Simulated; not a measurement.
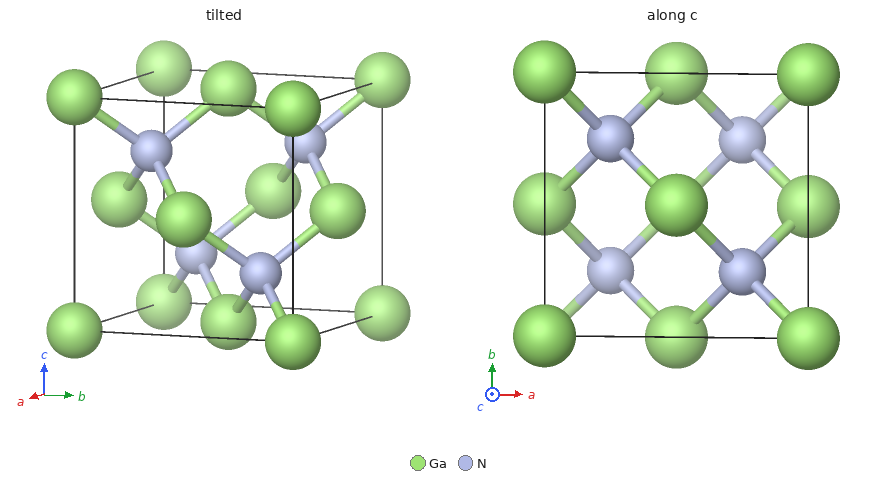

The crystal in a ball-and-stick representation, seen slightly off an axis and along the c axis. Thin lines show the drawn cell (a repeat of the simulation cell), with boundary atoms drawn in all their periodic places.

GaN, a = 4.498 Å, b = 4.498 Å, c = 4.498 Å, α = 90.00°, β = 90.00°, γ = 90.57°. Strictly the space group is Imm2 (No. 44, within 0.01 Å). It is a distorted form of a face-centred cubic structure, space group F-43m (No. 216) within 0.25 Å: zinc blende (sphalerite type). Its origin is a structure type filled with these elements by a generator (whether the compound takes this form wasn't checked). The cell was then strained or its atoms displaced on purpose. It went into a calculation with the program.

This one geometry was computed with an electronic-structure code (DFT, plane waves, PAW) at three levels of theory: HSE06, PBE and r2SCAN. It was relaxed with r2SCAN and then strained.

> Which level gives the highest pressure at this volume, and what does that say about its equilibrium volume?

Highest: PBE (6.2 GPa), which points to the largest equilibrium volume. Lowest, with the smallest volume: HSE06 (0.0 GPa) and r2SCAN (0.0 GPa). Levels within 0.5 GPa of each other can't be told apart.

> How does the band gap change with the level of theory?

PBE: a gap of 1.72 eV, direct; r2SCAN: a gap of 2.13 eV, direct; HSE06: a gap of 2.97 eV, direct.

> Collect the results in a table.

| level | cutoff (eV) | k-mesh of the run's cell | gap (eV) | pressure (GPa) |
| --- | --- | --- | --- | --- |
| HSE06 | 420 | 6×6×6 | 2.97 | 0.0 |
| PBE | 420 | 10×10×10 | 1.72 | 6.2 |
| r2SCAN | 500 | 10×10×10 | 2.13 | 0.0 |

Gaps are taken on the k-mesh, the band path or extra points of each run.

Wall times with 2 atoms in the input: PBE single point, 2.3 s; r2SCAN single point, 4.5 s; HSE06 single point, 29 s. They ran on 4 threads of Intel Xeon Platinum 8259CL (Skylake/Cascade Lake). Launch command: `dft run input.yaml --threads 4 --pin off --max-ram 4608MiB --backend cpu --events-out ev --progress --plain --runs-dir out`. This isn't a like-for-like benchmark. The hosts were shared with other jobs. The program was a development build.
